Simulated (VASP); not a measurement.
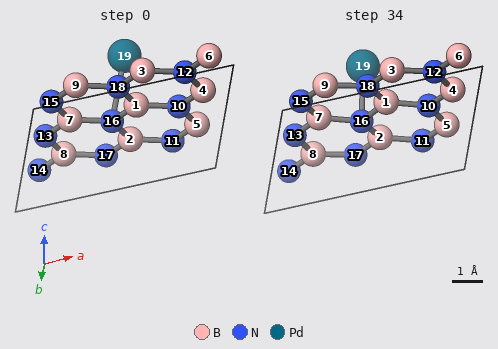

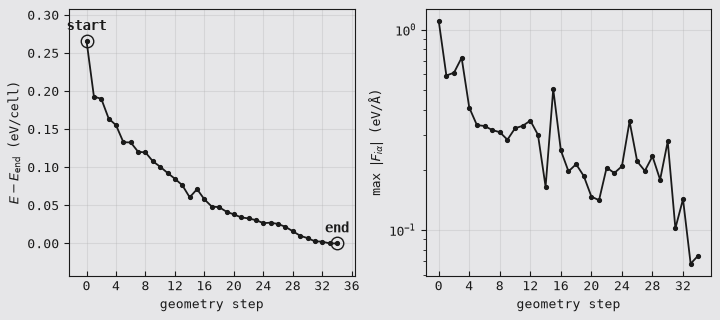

First and last geometry of a relaxation of a slab of composition B$_{9}$PdN$_{9}$, with the history of the run. A ball-and-stick model of the cell of the calculation, outlined in the plane, without the vacuum (origin shifted), seen from a free direction.

The run lets the atoms move in a fixed cell.

Theory: Kohn-Sham DFT of a periodic cell, PBEsol, VASP PAW PBE potentials, recommended in VASP.

The input:
```
SYSTEM = B9PdN9
PREC     = Accurate       ! precision mode
ENCUT    = 520            ! plane-wave cutoff, eV
EDIFF    = 1E-6           ! SCF threshold, eV
ISMEAR   = 0              ! smearing method
SIGMA    = 0.05           ! smearing width, eV
LREAL    = Auto         
LASPH    = .TRUE.         ! aspherical terms in the spheres
NELM     = 100            ! most SCF steps
ALGO     = Fast           ! electronic algorithm
ISIF     = 2              ! what is computed and relaxed
LWAVE    = .FALSE.        ! write WAVECAR
LCHARG   = .FALSE.        ! write CHGCAR
GGA      = PS             ! functional
IBRION   = 2              ! ionic algorithm
NSW      = 80             ! ionic steps
EDIFFG   = -0.03          ! ionic threshold
```

Command:
```bash
cat potpaw_PBE.64/B/POTCAR potpaw_PBE.64/N/POTCAR potpaw_PBE.64/Pd/POTCAR > POTCAR
mpirun -np 1 vasp_std > vasp.out
```

### Read the history and describe the run.

The run was cut off at its time limit before it had confirmed the relaxation, so the last structure need not be the relaxed one. Over 34 geometry steps the energy falls by 0.266 eV per cell of the calculation. The largest force component goes from 1.1 to 0.075 eV/Å. The atom that moves furthest relative to the layer's centre is Pd19 (0.65 Å at 79° to the normal (−c side)). By element the largest moves are Pd 0.65 Å, B 0.10 Å, N 0.06 Å. The cell stays as it was. Some distances before and after: N16–Pd19 2.308 → 2.078 Å, B1–N16 1.449 → 1.471 Å, B3–N17 1.449 → 1.445 Å. Bond angles that change, for instance: B1–N16–Pd19 70.8° → 83.6°, B2–N16–Pd19 99.7° → 88.1°, B7–N16–Pd19 99.2° → 87.8°.

| step | E − E(0), meV/atom | largest force component, eV/Å |
| --- | --- | --- |
| 0 | 0.00 | 1.1085 |
| 1 | -3.84 | 0.5917 |
| 2 | -3.99 | 0.6111 |
| 3 | -5.35 | 0.7257 |
| 4 | -5.81 | 0.4092 |
| 5 | -6.99 | 0.3348 |
| 6 | -7.00 | 0.3312 |
| 7 | -7.65 | 0.3163 |
| 8 | -7.69 | 0.3085 |
| 9 | -8.30 | 0.2830 |
| 10 | -8.68 | 0.3228 |
| 11 | -9.11 | 0.3318 |
| 13 | -9.96 | 0.2995 |
| 14 | -10.79 | 0.1648 |
| 15 | -10.23 | 0.5061 |
| 16 | -10.94 | 0.2500 |
| 18 | -11.47 | 0.2136 |
| 19 | -11.79 | 0.1864 |
| 20 | -11.98 | 0.1471 |
| 21 | -12.18 | 0.1412 |
| 23 | -12.37 | 0.1928 |
| 24 | -12.58 | 0.2086 |
| 25 | -12.55 | 0.3493 |
| 26 | -12.64 | 0.2204 |
| 28 | -13.14 | 0.2338 |
| 29 | -13.45 | 0.1787 |
| 30 | -13.61 | 0.2774 |
| 31 | -13.83 | 0.1022 |
| 33 | -13.97 | 0.0681 |
| 34 | -13.98 | 0.0748 |

Timing: the PBEsol relaxation behind this (19 atoms in its input) was stopped at its time limit after 69 min of wall time on one MPI rank of Intel Xeon 6975P-C (Granite Rapids). The host was shared with other jobs.
